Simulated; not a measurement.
System: Ge, space group P6_3/mmc (No. 194).

Starting cell:
```yaml
crystal:
  lattice:
    - [4.05811, 0.00000, 0.00000]
    - [-2.02906, 3.51443, 0.00000]
    - [0.00000, 0.00000, 6.69588]
  atoms:
    - { symbol: Ge, position: [0.33333, 0.66667, 0.06289] }
    - { symbol: Ge, position: [0.66667, 0.33333, 0.56289] }
    - { symbol: Ge, position: [0.33333, 0.66667, 0.43711] }
    - { symbol: Ge, position: [0.66667, 0.33333, 0.93711] }
```

Method: harmonic phonon frequencies at the irreducible points of a q mesh with atoms at rest in the given cell, q in fractions of the reciprocal cell vectors, no long-range term at q = 0, imaginary frequencies are negative, the first points where there are many; plane waves with PAW datasets. Level: PBE, no spin polarisation.

wave cutoff 420 eV; k mesh 12×12×8; occupations Fermi–Dirac; smearing width 0.15 eV; pressure 0 GPa; phonon method linear response; q mesh 2×2×1.

What does the calculation give for the phonon frequencies at several wave vectors (in fractions of the reciprocal vectors of the given cell)?

No frequency is imaginary, so the structure is stable to these displacements at the wave vectors computed. The highest mode among the wave vectors computed lies at 274.4 cm⁻¹, at (0 0 0).

```
        at  frequency (cm⁻¹)
   (0 0 0)               0.0
   (0 0 0)               0.0
   (0 0 0)               0.0
   (0 0 0)              53.6
   (0 0 0)              53.6
   (0 0 0)             203.9
   (0 0 0)             222.1
   (0 0 0)             259.7
   (0 0 0)             259.7
   (0 0 0)             272.4
   (0 0 0)             274.4
   (0 0 0)             274.4
(0 -0.5 0)              56.8
(0 -0.5 0)              70.4
(0 -0.5 0)              89.9
(0 -0.5 0)              99.4
(0 -0.5 0)             163.1
(0 -0.5 0)             183.5
(0 -0.5 0)             217.8
(0 -0.5 0)             226.4
(0 -0.5 0)             249.0
(0 -0.5 0)             251.3
(0 -0.5 0)             263.8
(0 -0.5 0)             265.1
```

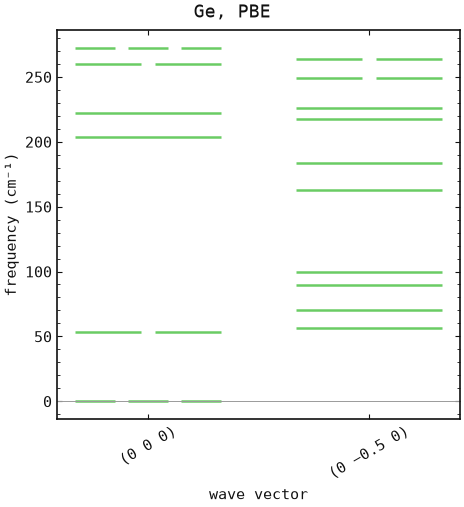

Imaginary frequencies are drawn as negative.

Caveats: metal sensitive to the k mesh.

The PBE phonon run behind this took 22 min of wall time on one thread of Arm Neoverse V1, with a peak memory of 1.9 GiB. The command was `dft run input.yaml --threads 1 --pin off --max-ram 2560MiB --backend cpu --events-out ev --progress --plain --runs-dir out`. The host was shared, so the time is rough. The program was a development build.
